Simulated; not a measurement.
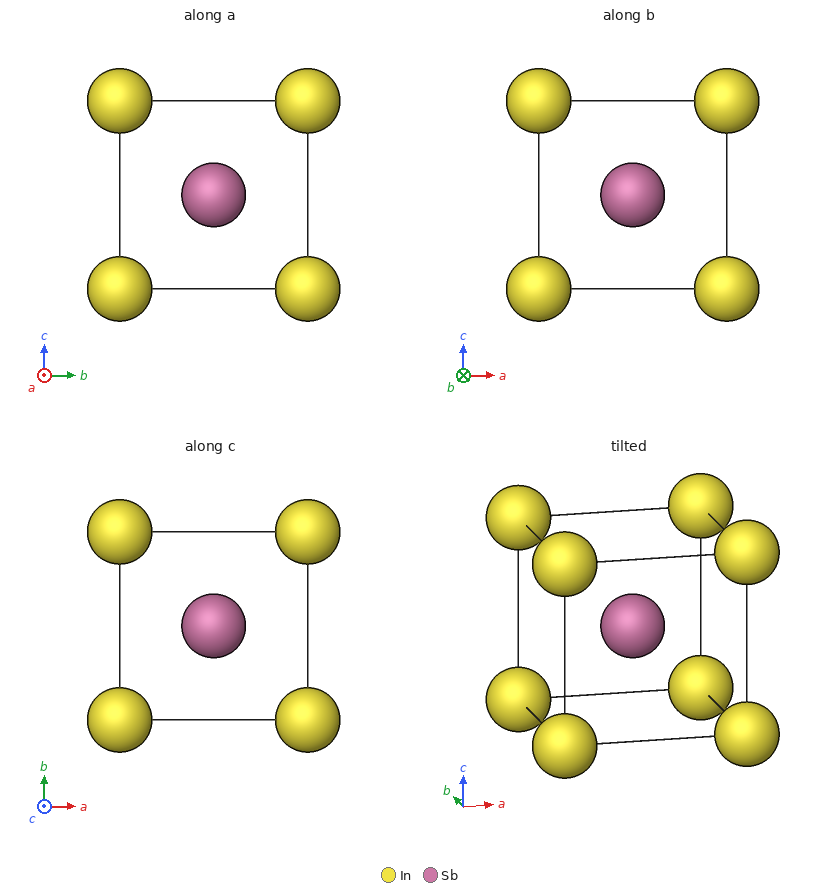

This spheres-only model is shown along the a axis, along the b axis, along the c axis and slightly off an axis. The edges of the conventional unit cell are marked.

Lattice parameters: a = 3.769 Å, b = 3.769 Å, c = 3.769 Å, α = 90.00°, β = 90.00°, γ = 90.00°.

> Give the structure in the form of a table of Wyckoff sites.

Space group Pm-3m (No. 221).
```csv
atom,site,x,y,z
In,1a,0.0000,0.0000,0.0000
Sb,1b,0.5000,0.5000,0.5000
```

The initial geometry was a structure type filled with these elements by a generator (whether the compound takes this form wasn't checked). Earlier steps of the study may have refined or changed the cell and positions. It was run through an electronic-structure code as a DFT input.

Timing: the PBEsol single point behind this (2 atoms in its input) needed 1.3 s (wall time) on 4 threads of Arm Neoverse N1, with a peak memory of 0.34 GiB. The host was shared, so the time is rough. The program was a development build.
